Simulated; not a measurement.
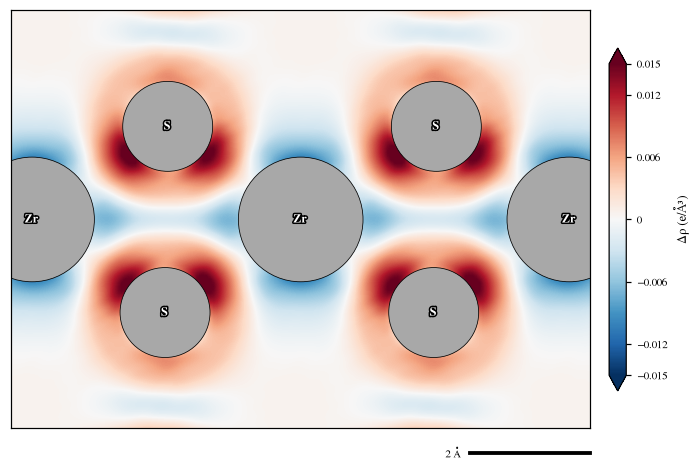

ZrS2. Difference of the valence pseudo-densities of two functionals at the same geometry, on the (11̄0) plane of the calculation cell: r2SCAN less PBE.

Both computed with an electronic-structure code (plane waves, PAW), on the same k-point mesh. Grey discs cover the atomic cores.

```cif
data_structure
_symmetry_space_group_name_H-M 'P 1'
_symmetry_Int_Tables_number 1
_cell_length_a 4.4692
_cell_length_b 4.4692
_cell_length_c 4.4692
_cell_angle_alpha 58.683
_cell_angle_beta 58.683
_cell_angle_gamma 58.683
_cell_volume 61.22
loop_
_atom_site_label
_atom_site_type_symbol
_atom_site_fract_x
_atom_site_fract_y
_atom_site_fract_z
_atom_site_occupancy
Zr1 Zr 0.00000 0.00000 0.00000 1
S1 S 0.24758 0.24758 0.24758 1
S2 S 0.75242 0.75242 0.75242 1
```

Question: Where does the change of functional move the electrons?

Answer: Against PBE, r2SCAN gives less density around Zr (−0.005 e/Å³ on average at 1.2 Å from the nucleus), more density around S (+0.008 e/Å³ on average at 0.9 Å from the nucleus) and a change of +0.005 e/Å³ at the midpoint of Zr–S.

Wall-clock times with 3 atoms in the input: PBE single point, 6.5 s; r2SCAN single point, 13 s. They ran on 2 threads (processor not recorded). Launch command: `dft run input.yaml --threads 2 --pin off --max-ram 2211MiB --backend cpu --events-out ev --progress --plain --runs-dir out`. Each time covers all that its run computed. The program was a development build.
